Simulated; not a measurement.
**O: geometry relaxation (part 2 of 2)**

Continued. System: O (I4₁/amd, 2 atoms in the cell). Method: DFT, PBE, PAW with the program's default frozen-core files, scalar-relativistic, no spin polarisation; cutoff 420 eV, 21×21×21 k-mesh, Fermi–Dirac smearing of 0.05 eV. The structure was built on a prototype by a generator; it need not be a known phase. Its volume is 0.62 times that of the source entry. It belongs to a series of runs on one base structure; here: beta_tin relaxed under pressure, PAW files.

Geometry of the input (Å; fractional positions):
```
-1.6483  1.6483  0.9065
1.6483  -1.6483  0.9065
1.6483  1.6483  -0.9065
O  -0.3750  -0.1250  -0.2500
O  0.3750  0.1250  0.2500
```

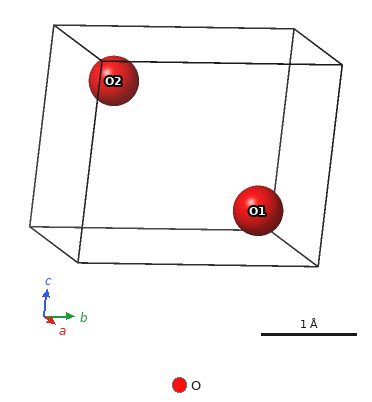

Fig. 1: The geometry at step 6 of the log (ball-and-stick view of the reduced cell, seen slightly off an axis; atoms are numbered from 1 in the order of the input).

**Log, continued**
```
relax step  12: F+E_penalty+E_count = -1123.01099108 eV  Δ(F+E_penalty+E_count) = -1.647e-2 eV  max|allowed force component| = 1.388e-17 eV/Å  Δτ_max = 0.0000 Å  P = +212.646 GPa  Ω = 10.103 Å³  stress off target by 4.38e0 GPa  SCF on the basis re-selected at this cell (its energy is not comparable with the rows above)  (6 SCF iters)
basis re-selected at this cell: Δ(F+E_penalty+E_count) = -1.647e-2 eV, ΔP = +2.585 GPa vs the last step (what re-selecting the basis moved, of the pressure what is left beyond the Pulay correction that the steps carried, after the strain that the cell walked since its last selection, with what the two solves' SCF thresholds leave and, on support functions, any second-order correction that the steps lacked; it is no measure of the basis error at this ecutwfc). This SCF's stress stands 4.38e0 GPa from its target on what of the cell is left free (relax.cell.stress_tol is 1.05e-1 GPa) and its largest allowed force component is 1.39e-17 eV/Å (relax.f_tol is 5.00e-3 eV/Å): not within both, so this SCF does not close the relaxation
Crystal: 2 atoms, lattice volume = 10.134 Å³
preconditioner: auto → none  [metal: Δε(μ)=0.003 eV  Ē_g=22.562 eV  σ=0.050 eV  W_gap=0.02  n_scr=4 (ndim 8)  ℏωp=40.4 eV  f_vac=0.000  D(μ)=0.91/eV (n_scr^D=8)]
SCF 13 converged in 6 iterations: F = -1123.052082 eV  dr2 = 4.60e-13
relax step  13: F+E_penalty+E_count = -1123.05208164 eV  Δ(F+E_penalty+E_count) = -4.109e-2 eV  max|allowed force component| = 1.388e-17 eV/Å  Δτ_max = 0.0000 Å  P = +209.934 GPa  Ω = 10.134 Å³  energy of the carried Pulay correction = -5.431e-4 eV  (6 SCF iters, dr2 threshold 2.00e-7 eV, accepted)
preconditioner: auto → none  [metal: Δε(μ)=0.000 eV  Ē_g=22.566 eV  σ=0.050 eV  W_gap=0.00  n_scr=4 (ndim 8)  ℏωp=40.4 eV  f_vac=0.000  D(μ)=0.88/eV (n_scr^D=8)]
SCF 14 converged in 6 iterations: F = -1123.051810 eV  dr2 = 7.28e-15
relax step  14: F+E_penalty+E_count = -1123.05181042 eV  Δ(F+E_penalty+E_count) = +2.712e-4 eV  max|allowed force component| = 2.776e-17 eV/Å  Δτ_max = 0.0000 Å  P = +209.949 GPa  Ω = 10.134 Å³  energy of the carried Pulay correction = -5.230e-4 eV  (6 SCF iters, dr2 threshold 2.00e-7 eV, accepted)
Crystal: 2 atoms, lattice volume = 10.132 Å³
preconditioner: auto → none  [metal: Δε(μ)=0.008 eV  Ē_g=22.566 eV  σ=0.050 eV  W_gap=0.04  n_scr=4 (ndim 8)  ℏωp=40.4 eV  f_vac=0.000  D(μ)=0.76/eV (n_scr^D=8)]
SCF 15 converged in 6 iterations: F = -1123.049363 eV  dr2 = 4.98e-15
relax step  15: F+E_penalty+E_count = -1123.04936293 eV  Δ(F+E_penalty+E_count) = +2.447e-3 eV  max|allowed force component| = 4.163e-17 eV/Å  Δτ_max = 0.0000 Å  P = +210.041 GPa  Ω = 10.132 Å³  energy of the carried Pulay correction = -4.196e-4 eV  (6 SCF iters, dr2 threshold 2.00e-7 eV, rejected (line search))
Crystal: 2 atoms, lattice volume = 10.133 Å³
preconditioner: auto → none  [metal: Δε(μ)=0.008 eV  Ē_g=22.567 eV  σ=0.050 eV  W_gap=0.04  n_scr=4 (ndim 8)  ℏωp=40.4 eV  f_vac=0.000  D(μ)=0.85/eV (n_scr^D=8)]
SCF 16 converged in 6 iterations: F = -1123.050971 eV  dr2 = 2.04e-14
relax step  16: F+E_penalty+E_count = -1123.05097066 eV  Δ(F+E_penalty+E_count) = +8.398e-4 eV  max|allowed force component| = 0.000e0 eV/Å  Δτ_max = 0.0000 Å  P = +209.999 GPa  Ω = 10.133 Å³  energy of the carried Pulay correction = -4.913e-4 eV  (6 SCF iters, accepted)
preconditioner: auto → none  [metal: Δε(μ)=0.003 eV  Ē_g=22.566 eV  σ=0.050 eV  W_gap=0.01  n_scr=4 (ndim 8)  ℏωp=40.4 eV  f_vac=0.000  D(μ)=0.84/eV (n_scr^D=8)]
SCF 17 converged in 8 iterations: F = -1123.051538 eV  dr2 = 4.26e-19
relax step  17: F+E_penalty+E_count = -1123.05153784 eV  Δ(F+E_penalty+E_count) = -5.672e-4 eV  max|allowed force component| = 1.388e-17 eV/Å  Δτ_max = 0.0000 Å  P = +210.021 GPa  Ω = 10.133 Å³  stress off target by 1.86e-1 GPa  SCF on the basis re-selected at this cell (its energy is not comparable with the rows above)  (8 SCF iters)
basis re-selected at this cell: Δ(F+E_penalty+E_count) = -5.672e-4 eV, ΔP = +0.021 GPa vs the last step (what re-selecting the basis moved, of the pressure what is left beyond the Pulay correction that the steps carried, after the strain that the cell walked since its last selection, with what the two solves' SCF thresholds leave and, on support functions, any second-order correction that the steps lacked; it is no measure of the basis error at this ecutwfc). This SCF's stress stands 1.86e-1 GPa from its target on what of the cell is left free (relax.cell.stress_tol is 1.05e-1 GPa) and its largest allowed force component is 1.39e-17 eV/Å (relax.f_tol is 5.00e-3 eV/Å): not within both, so this SCF does not close the relaxation
preconditioner: auto → none  [metal: Δε(μ)=0.003 eV  Ē_g=22.564 eV  σ=0.050 eV  W_gap=0.01  n_scr=4 (ndim 8)  ℏωp=40.4 eV  f_vac=0.000  D(μ)=0.86/eV (n_scr^D=8)]
SCF 18 converged in 6 iterations: F = -1123.051938 eV  dr2 = 6.97e-15
relax step  18: F+E_penalty+E_count = -1123.05193775 eV  Δ(F+E_penalty+E_count) = -3.999e-4 eV  max|allowed force component| = 1.388e-17 eV/Å  Δτ_max = 0.0000 Å  P = +210.002 GPa  Ω = 10.133 Å³  energy of the carried Pulay correction = -1.356e-5 eV  (6 SCF iters, dr2 threshold 8.65e-8 eV, accepted)
iter 1 solved again at ethr=2.23e-9 eV; its pass at ethr=3.10e-3 eV (dr2=2.68e-7 eV) is discarded
SCF iter   1: F=—  HF=-1123.051902 eV  |F-HF|=—  |Δ(HF+E_count)|=         —  Δρ=1.16e-5  dr2=1.60e-9  ethr=2.23e-9  ⟨swp⟩=3.0  Hψ=61372  notcnv=0
preconditioner: auto → none  [metal: Δε(μ)=0.001 eV  Ē_g=22.564 eV  σ=0.050 eV  W_gap=0.00  n_scr=4 (ndim 8)  ℏωp=40.4 eV  f_vac=0.000  D(μ)=0.86/eV (n_scr^D=8)]
SCF iter   2: F=—  HF=-1123.051940 eV  |F-HF|=—  |Δ(HF+E_count)|=   3.81e-5  Δρ=5.43e-6  dr2=3.11e-10  ethr=1.33e-11  ⟨swp⟩=2.0  Hψ=11708  notcnv=0
iter 3 did not close the SCF: its close was put off for the readings that it lacked (scf_convergence_deferred on its scf_iter line)
SCF iter   3: F=-1123.051940 eV  HF=-1123.051940 eV  |F-HF|=1.32e-11  |Δ(HF+E_count)|=   1.01e-9  Δρ=6.46e-7  dr2=7.62e-12  ethr=2.59e-12  ⟨swp⟩=2.6  Hψ=11940  notcnv=0
iter 4 did not close the SCF: its close was put off for the readings that it lacked (scf_convergence_deferred on its scf_iter line)
SCF iter   4: F=-1123.051940 eV  HF=-1123.051940 eV  |F-HF|=1.36e-12  |Δ(HF+E_count)|=  1.36e-11  Δρ=1.72e-7  dr2=4.74e-13  ethr=1.00e-12  ⟨swp⟩=1.0  Hψ=7260  notcnv=0
iter 5 did not close the SCF: its close was put off for the readings that it lacked (scf_convergence_deferred on its scf_iter line)
SCF iter   5: F=-1123.051940 eV  HF=-1123.051940 eV  |F-HF|=0.00e0  |Δ(HF+E_count)|=  1.14e-12  Δρ=3.32e-8  dr2=1.49e-14  ethr=1.00e-12  ⟨swp⟩=1.0  Hψ=7260  notcnv=0
iter 6 did not close the SCF: its close was put off for the readings that it lacked (scf_convergence_deferred on its scf_iter line)
SCF iter   6: F=-1123.051940 eV  HF=-1123.051940 eV  |F-HF|=2.27e-13  |Δ(HF+E_count)|=  2.27e-13  Δρ=6.43e-9  dr2=4.98e-16  ethr=1.00e-12  ⟨swp⟩=1.0  Hψ=7260  notcnv=0
SCF iter   7: F=-1123.051940 eV  HF=-1123.051940 eV  |F-HF|=2.27e-13  |Δ(HF+E_count)|=  2.27e-13  Δρ=6.93e-10  dr2=7.77e-18  ethr=1.00e-12  ⟨swp⟩=1.0  Hψ=17458  notcnv=0
SCF 19 converged in 7 iterations: F = -1123.051940 eV  dr2 = 7.77e-18
relax step  19: F+E_penalty+E_count = -1123.05193988 eV  Δ(F+E_penalty+E_count) = -2.126e-6 eV  max|allowed force component| = 1.388e-17 eV/Å  Δτ_max = 0.0000 Å  P = +210.001 GPa  Ω = 10.133 Å³  stress off target by 3.28e-2 GPa  SCF on the basis re-selected at this cell (its energy is not comparable with the rows above)  (7 SCF iters)
basis re-selected at this cell: Δ(F+E_penalty+E_count) = -2.126e-6 eV, ΔP = -0.001 GPa vs the last step (what re-selecting the basis moved, of the pressure what is left beyond the Pulay correction that the steps carried, after the strain that the cell walked since its last selection, with what the two solves' SCF thresholds leave and, on support functions, any second-order correction that the steps lacked; it is no measure of the basis error at this ecutwfc). This SCF's stress stands 3.28e-2 GPa from its target on what of the cell is left free (relax.cell.stress_tol is 1.05e-1 GPa) and its largest allowed force component is 1.39e-17 eV/Å (relax.f_tol is 5.00e-3 eV/Å): within both
SCF converged after 7 iterations
Free energy (F): -1123.051940 eV
Harris-Foulkes:  -1123.051940 eV  (|F-HF|=2.27e-13)
Internal energy: -1123.044715 eV  (E = F + TS)
E sigma→0 (E₀):  -1123.048328 eV
Entropy (-TS):   -0.007225 eV (-3.612 meV/atom)
Fermi energy:    14.682447 eV
--- Per-component energies (eV) ---
  E_band       = 45.904113
  E_kinetic    = 357.314908
  E_local      = -361.610298  (includes V_loc(G=0)·N_el)
  E_nonlocal   = 98.445218
  E_hartree    = 105.405502
  E_xc         = -149.594519
  E_vxc        = -191.306278  (∫ρ·V_xc dr)
  E_paw        = -312.877267  (= ΣΔE_a)
  E_vpaw       = -67.754920  (= ΣTr[D̂ρ^β])
  E_aug_tail   = 0.004479  (compensation charges beyond the density's cutoff)
  E_ewald      = -860.132738
  E_smearing   = -0.007225  (= −TS)
  E_closure    = 0.000000  (closes the sum)
  Σ components = -1123.051940   (vs F -1123.051940, Δ=0.00e0)
--- Forces (eV/Å), atoms counted from 1 ---
  atom   1  O      0.00000000    -0.00000000     0.00000000
  atom   2  O      0.00000000    -0.00000000     0.00000000
  max |Σ_I F_I| component: 8.33e-17 eV/Å
--- Stress (GPa, compression-positive) ---
      210.017834       0.000000       0.000000
        0.000000     210.017834      -0.000000
       -0.000000       0.000000     209.967207
  P = ⅓ Tr σ = 210.0010 GPa (2100.010 kbar)
--- Band table (eV; the first three rows and the last of 726) ---
  k-point 0: bands = ["-14.2939", "-2.3563", "5.2231", "5.2231", "15.5868", "15.5868", "18.9086", "18.9224", "26.2615", "37.5827"]
  k-point 1: bands = ["-14.2518", "-2.4958", "5.2637", "5.3070", "15.4908", "15.5103", "18.9135", "18.9203", "26.4197", "37.6502"]
  k-point 2: bands = ["-14.1258", "-2.8923", "5.3849", "5.5448", "15.2122", "15.2837", "18.9138", "18.9264", "26.8861", "37.8429"]
  k-point 725: bands = ["-8.1118", "-8.0167", "0.7843", "0.8762", "17.2605", "17.3205", "18.6224", "18.6263", "42.0959", "42.1859"]
--- Relaxed structure (16 steps of the walk, 14 accepted, 3 SCFs on fresh bases) ---
  F+E_penalty+E_count = -1123.05193988 eV   max|allowed force component| = 1.388e-17 eV/Å   (the final SCF, on the basis selected at the relaxed cell)
  cell:  # Å, volume = 10.1334 Å³
    - [-1.735666951092764, 1.735666951092764, 0.8409347889174275]
    - [1.735666951092764, -1.735666951092764, 0.8409347889174275]
    - [1.735666951092764, 1.735666951092764, -0.8409347889174275]
  atoms:
    - { symbol: O, position: [-0.375, -0.12500000000000003, -0.25] }
    - { symbol: O, position: [0.375, 0.12500000000000003, 0.25] }
```

**Trajectory as extended XYZ (Å, eV, eV/Å), 19 frames, from step=1 to step=19**
```
2
Lattice="-1.6483 1.6483 0.9065 1.6483 -1.6483 0.9065 1.6483 1.6483 -0.9065" Properties=species:S:1:pos:R:3:forces:R:3 step=1 energy=-1122.60134 pressure_GPa=238.41
O     0.0000   -0.8241   -0.2266    0.0000   0.0000   0.0000
O     0.0000    0.8241    0.2266    0.0000   0.0000   0.0000
2
Lattice="-1.6650 1.6650 0.9152 1.6650 -1.6650 0.9152 1.6650 1.6650 -0.9152" Properties=species:S:1:pos:R:3:forces:R:3 step=2 energy=-1123.01113 pressure_GPa=209.45
O     0.0000   -0.8325   -0.2288    0.0000   0.0000   0.0000
O     0.0000    0.8325    0.2288    0.0000   0.0000   0.0000
2
Lattice="-1.6649 1.6649 0.9147 1.6649 -1.6649 0.9147 1.6649 1.6649 -0.9147" Properties=species:S:1:pos:R:3:forces:R:3 step=3 energy=-1123.00368 pressure_GPa=209.97
O     0.0000   -0.8324   -0.2287    0.0000   0.0000   0.0000
O     0.0000    0.8324    0.2287    0.0000   0.0000   0.0000
2
Lattice="-1.6653 1.6653 0.9136 1.6653 -1.6653 0.9136 1.6653 1.6653 -0.9136" Properties=species:S:1:pos:R:3:forces:R:3 step=4 energy=-1122.99485 pressure_GPa=210.58
O     0.0000   -0.8327   -0.2284    0.0000   0.0000   0.0000
O     0.0000    0.8327    0.2284    0.0000   0.0000   0.0000
2
Lattice="-1.6693 1.6693 0.9063 1.6693 -1.6693 0.9063 1.6693 1.6693 -0.9063" Properties=species:S:1:pos:R:3:forces:R:3 step=5 energy=-1122.95264 pressure_GPa=213.47
O     0.0000   -0.8346   -0.2266    0.0000   0.0000   0.0000
O     0.0000    0.8346    0.2266    0.0000   0.0000   0.0000
2
Lattice="-1.6780 1.6780 0.8913 1.6780 -1.6780 0.8913 1.6780 1.6780 -0.8913" Properties=species:S:1:pos:R:3:forces:R:3 step=6 energy=-1122.87399 pressure_GPa=218.78
O     0.0000   -0.8390   -0.2228    0.0000   0.0000   0.0000
O     0.0000    0.8390    0.2228    0.0000   0.0000   0.0000
2
Lattice="-1.6986 1.6986 0.8559 1.6986 -1.6986 0.8559 1.6986 1.6986 -0.8559" Properties=species:S:1:pos:R:3:forces:R:3 step=7 energy=-1122.67914 pressure_GPa=232.96
O     0.0000   -0.8493   -0.2140    0.0000   0.0000   0.0000
O     0.0000    0.8493    0.2140    0.0000   0.0000   0.0000
2
Lattice="-1.7316 1.7316 0.8117 1.7316 -1.7316 0.8117 1.7316 1.7316 -0.8117" Properties=species:S:1:pos:R:3:forces:R:3 step=8 energy=-1122.47457 pressure_GPa=245.98 accepted=F
O     0.0000   -0.8658   -0.2029    0.0000   0.0000   0.0000
O     0.0000    0.8658    0.2029    0.0000   0.0000   0.0000
2
Lattice="-1.7266 1.7266 0.8338 1.7266 -1.7266 0.8338 1.7266 1.7266 -0.8338" Properties=species:S:1:pos:R:3:forces:R:3 step=9 energy=-1122.77635 pressure_GPa=225.20
O     0.0000   -0.8633   -0.2085    0.0000   0.0000   0.0000
O     0.0000    0.8633    0.2085    0.0000   0.0000   0.0000
2
Lattice="-1.7260 1.7260 0.8452 1.7260 -1.7260 0.8452 1.7260 1.7260 -0.8452" Properties=species:S:1:pos:R:3:forces:R:3 step=10 energy=-1122.95411 pressure_GPa=212.95
O     0.0000   -0.8630   -0.2113    0.0000   0.0000   0.0000
O     0.0000    0.8630    0.2113    0.0000   0.0000   0.0000
2
Lattice="-1.7274 1.7274 0.8465 1.7274 -1.7274 0.8465 1.7274 1.7274 -0.8465" Properties=species:S:1:pos:R:3:forces:R:3 step=11 energy=-1122.99452 pressure_GPa=210.06
O     0.0000   -0.8637   -0.2116    0.0000   0.0000   0.0000
O     0.0000    0.8637    0.2116    0.0000   0.0000   0.0000
2
Lattice="-1.7274 1.7274 0.8465 1.7274 -1.7274 0.8465 1.7274 1.7274 -0.8465" Properties=species:S:1:pos:R:3:forces:R:3 step=12 energy=-1123.01099 pressure_GPa=212.65
O     0.0000   -0.8637   -0.2116    0.0000   0.0000   0.0000
O     0.0000    0.8637    0.2116    0.0000   0.0000   0.0000
2
Lattice="-1.7379 1.7379 0.8388 1.7379 -1.7379 0.8388 1.7379 1.7379 -0.8388" Properties=species:S:1:pos:R:3:forces:R:3 step=13 energy=-1123.05208 pressure_GPa=209.93
O     0.0000   -0.8689   -0.2097    0.0000   0.0000   0.0000
O     0.0000    0.8689    0.2097    0.0000   0.0000   0.0000
2
Lattice="-1.7366 1.7366 0.8400 1.7366 -1.7366 0.8400 1.7366 1.7366 -0.8400" Properties=species:S:1:pos:R:3:forces:R:3 step=14 energy=-1123.05181 pressure_GPa=209.95
O     0.0000   -0.8683   -0.2100    0.0000   0.0000   0.0000
O     0.0000    0.8683    0.2100    0.0000   0.0000   0.0000
2
Lattice="-1.7304 1.7304 0.8460 1.7304 -1.7304 0.8460 1.7304 1.7304 -0.8460" Properties=species:S:1:pos:R:3:forces:R:3 step=15 energy=-1123.04936 pressure_GPa=210.04 accepted=F
O     0.0000   -0.8652   -0.2115    0.0000   0.0000   0.0000
O     0.0000    0.8652    0.2115    0.0000   0.0000   0.0000
2
Lattice="-1.7349 1.7349 0.8416 1.7349 -1.7349 0.8416 1.7349 1.7349 -0.8416" Properties=species:S:1:pos:R:3:forces:R:3 step=16 energy=-1123.05097 pressure_GPa=210.00
O     0.0000   -0.8675   -0.2104    0.0000   0.0000   0.0000
O     0.0000    0.8675    0.2104    0.0000   0.0000   0.0000
2
Lattice="-1.7349 1.7349 0.8416 1.7349 -1.7349 0.8416 1.7349 1.7349 -0.8416" Properties=species:S:1:pos:R:3:forces:R:3 step=17 energy=-1123.05154 pressure_GPa=210.02
O     0.0000   -0.8675   -0.2104    0.0000   0.0000   0.0000
O     0.0000    0.8675    0.2104    0.0000   0.0000   0.0000
2
Lattice="-1.7357 1.7357 0.8409 1.7357 -1.7357 0.8409 1.7357 1.7357 -0.8409" Properties=species:S:1:pos:R:3:forces:R:3 step=18 energy=-1123.05194 pressure_GPa=210.00
O     0.0000   -0.8678   -0.2102    0.0000   0.0000   0.0000
O     0.0000    0.8678    0.2102    0.0000   0.0000   0.0000
2
Lattice="-1.7357 1.7357 0.8409 1.7357 -1.7357 0.8409 1.7357 1.7357 -0.8409" Properties=species:S:1:pos:R:3:forces:R:3 step=19 energy=-1123.05194 pressure_GPa=210.00
O     0.0000   -0.8678   -0.2102    0.0000   0.0000   0.0000
O     0.0000    0.8678    0.2102    0.0000   0.0000   0.0000
```

**Summary**

| quantity | value |
| --- | --- |
| outcome | converged |
| space group (tolerance 0.01 Å) | I4₁/amd (141) |
| electrons treated | 12 |
| free energy | −1123.0519 eV |
| Fermi energy | 14.682 eV |
| pressure | 210.00 GPa |
| final volume | 10.13 Å³ |
| largest force (length of the vector) at the end | under 0.001 eV/Å |
| final cell | a = 2.595 Å, b = 2.595 Å, c = 2.595 Å, α = 96.03°, β = 96.03°, γ = 142.18° |
| hardware | 1 thread of Intel Xeon (Sapphire Rapids), 64 GiB of memory available, shared host |
| wall time | 73 s |
| peak memory | 0.43 GiB |

**Notes**

The cell was relaxed to the target pressure of the input; what is minimised is then the enthalpy E + pV.
